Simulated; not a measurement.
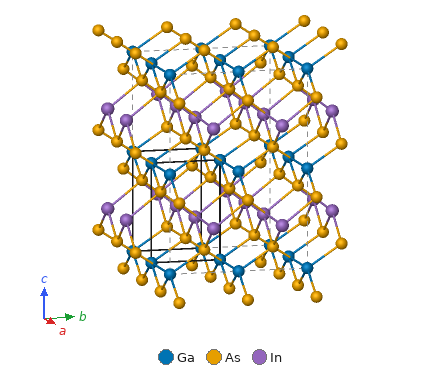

InGaAs2 (space group P-4m2, No. 115). Coordinates: the input geometry of an electronic-structure calculation (not necessarily at equilibrium); the starting structure was generated, so it need not be a known form of this composition.

Bonds are taken as As–Ga below 2.8 Å and As–In below 2.9 Å. Atoms with one bond or none are removed and atoms with two bonds are replaced by edges, until no such atom is left.

**What kind of net remains, and which atoms are its nodes?**

A uninodal 4-connected, three-periodic net: Ga, As and In are 4-connected nodes.

**Name the underlying net.**

It is the dia net, known from diamond, zinc blende and cristobalite.

**Is the net interpenetrated?**

It is a single net, without interpenetration.

**How many nodes does the smallest cycle have?**

Six.

**Give the first eight terms of the coordination sequence (nodes one, two, three … edges away).**

Ga, As and In: 4, 12, 24, 42, 64, 92, 124, 162.

The simplified net, drawn on the atoms' positions. Nodes are coloured by element. Short stubs are edges that leave the cut-out.

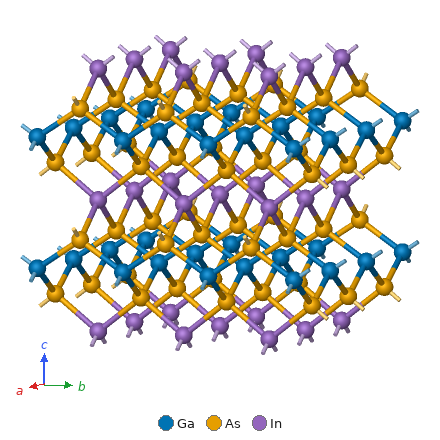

Time and hardware: the HSE06 single point behind this (4 atoms in its input) took 24 s of wall time on 4 threads of Arm Neoverse V1, with a peak memory of 1.4 GiB. Launch command: `dft run input.yaml --threads 4 --pin off --max-ram 3686MiB --backend cpu --events-out ev --progress --plain --runs-dir out`. The host was shared, so the time is rough. The program was a development build.
